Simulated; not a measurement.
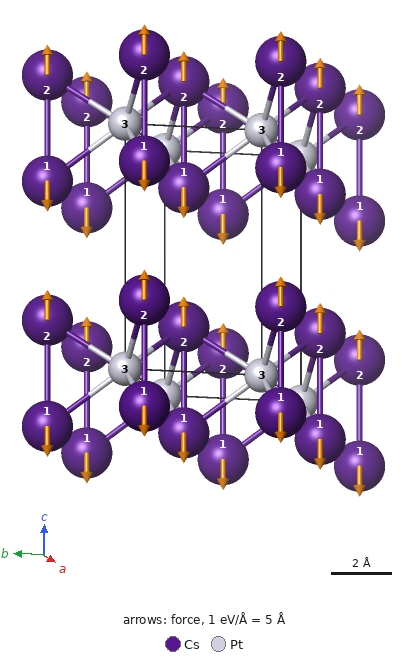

Starting geometry of crystalline Cs₂Pt (built on the Te2Mo-187 type type) with the computed forces as orange arrows. Style: ball-and-stick. Shown: the cell of the calculation, from a free direction.

Theory: DFT, r2SCAN+rVV10, plane waves, PAW. (plane-wave cutoff 500 eV; k-point mesh 6 × 6 × 4; occupations fermi dirac; smearing width 0.03 eV; no spin polarisation; cell and atoms relaxed; force threshold 0.01 eV/Å; at most 120 steps)

What follows when this structure is relaxed?

It isn't relaxed: the largest force vector, on Cs atoms, is 0.21 eV/Å. The atoms end up moving mostly along the starting forces (cosine between the two patterns 1.00). The largest moves relative to the cell, 0.15 Å, are those of Cs1 and Cs2. Cs1 goes along −c. Pt stays in place. Cell: a = b 4.688 → 4.715 Å (+0.6 %), c 8.352 → 7.805 Å (−6.6 %). Volume −5.5 %. Some distances before and after: Cs1–Cs2 3.614 → 3.667 Å, Cs1–Pt3 3.254 → 3.282 Å. The space group stays P-6m2 (No. 187). The energy falls by 8.9 meV per atom in 4 accepted moves (5 points after the start). The largest force component goes from 0.21 to 0.0095 eV/Å. The pressure goes from 0.33 to 0.02 GPa. The SCF was repeated once at an unchanged geometry on a basis and grid sized afresh for the cell, which shifted the energy by 0.1 meV per atom at most. Cost: 2.7 min on 2 threads of Intel(R) Xeon(R) Processor @ 2.50GHz (Skylake/Cascade Lake), on a shared host, peak memory 0.93 GiB.
